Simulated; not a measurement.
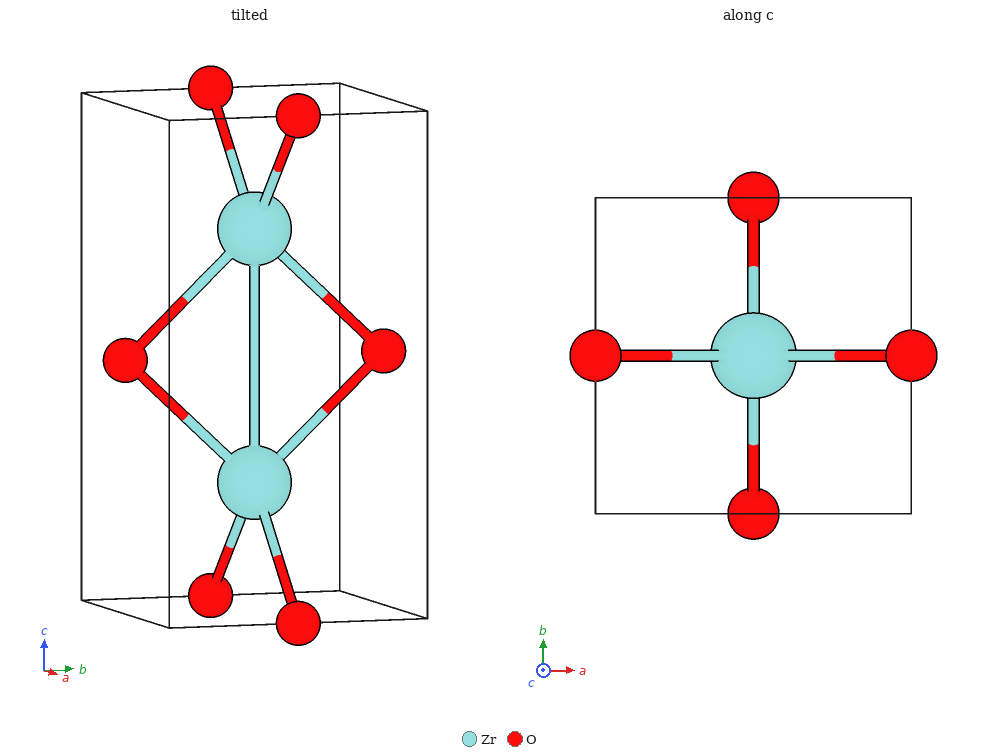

Structure drawing (ball-and-stick), viewed slightly off an axis and along the c axis. The frame is the conventional unit cell; atoms at its boundary are shown with their periodic copies. Cell: a = 3.20 Å, b = 3.20 Å, c = 5.99 Å, α = 90.00°, β = 90.00°, γ = 90.00°.

It goes back to a structure type filled with these elements by a generator (whether the compound takes this form wasn't checked). Earlier steps of the study may have refined or changed the cell and positions. A calculation with the program used it as input.

### Notes on the structure:

Composition: ZrO. The space group is P4_2/mmc (No. 131); the lattice is primitive tetragonal. Content of the cell: 2 Zr, 2 O (Z = 2). Within bonding distance, the neighbour counts come to Zr 10 and O 4.

The calculation used DFT PBE, scalar-relativistic, plane waves, PAW, with a 420 eV plane-wave basis, 14×14×8 k-points, Gaussian smearing of 0.1 eV, no spin polarisation.

### What is the electronic character?

No gap: in this calculation bands cross the Fermi level.

### List the Bader charges.

Zr +1.40 e; O -1.40 e.

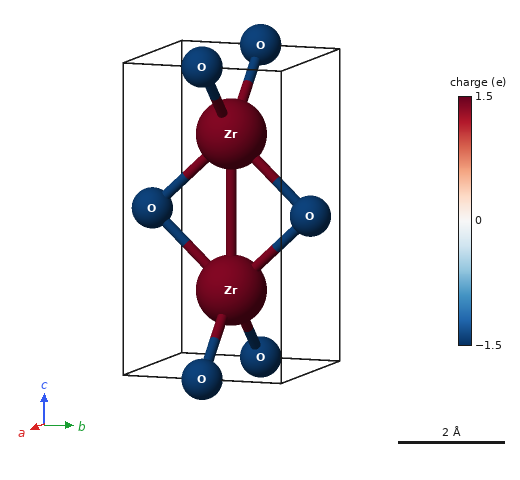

The atoms coloured by those charges. The run's cell of 4 atoms is drawn.

### Is the structure in equilibrium?

Yes. All forces vanish to within 0.01 eV/Å. The pressure is 0.0 GPa, close to zero.

The PBE single point behind this (4 atoms in its input) took 37 s of wall time on one thread of Intel Xeon 6975P-C (Granite Rapids), with a peak memory of 0.62 GiB. Command: `dft run input.yaml --threads 1 --pin off --max-ram 2048MiB --backend cpu --events-out ev --progress --plain --runs-dir out`. The host was shared, and the program was a development build.
